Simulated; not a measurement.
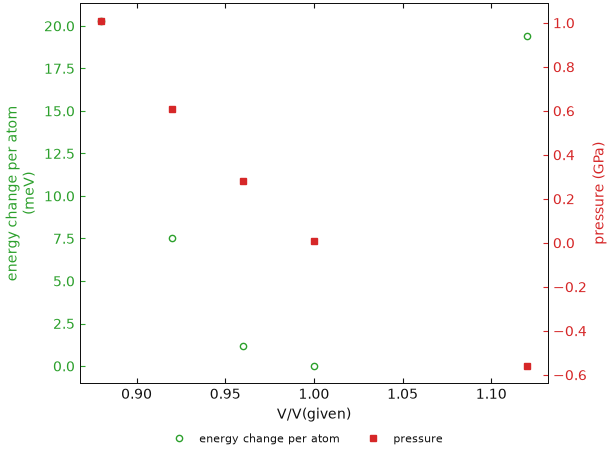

The plot gives the computed energy change per atom and pressure against V/V(given) for Ba, space group Pm-3m (No. 221).

Cell as given: a = 4.044 Å, b = 4.044 Å, c = 4.044 Å, α = 90.00°, β = 90.00°, γ = 90.00°; 1 atom.

Method: plane-wave DFT, scalar-relativistic PAW made under PBE with cores redone for the functional, no dispersion; the given relaxed cell is scaled uniformly, energy at zero smearing counts from the unscaled cell, pressure at the given Fermi-Dirac smearing is positive in compression. Level: revPBE, no spin polarisation.

```
       setting   value
   wave cutoff  420 eV
smearing width  0.1 eV
        k mesh   9×9×9
```

V(given) is 66.14 Å³/atom.

The points at V/V(given) 1.04 and 1.08 are left out of the plot. What values does the calculation give there?

```csv
V/V(given),energy change per atom (meV),pressure (GPa)
1.04,3.14,-0.22
1.08,9.82,-0.40
```

Cost: 7 timed runs behind this (revPBE equation of state) needed 0.75 to 1.2 s of wall time each (median 0.89 s), on 2 threads (processor not recorded). The program was a development build.
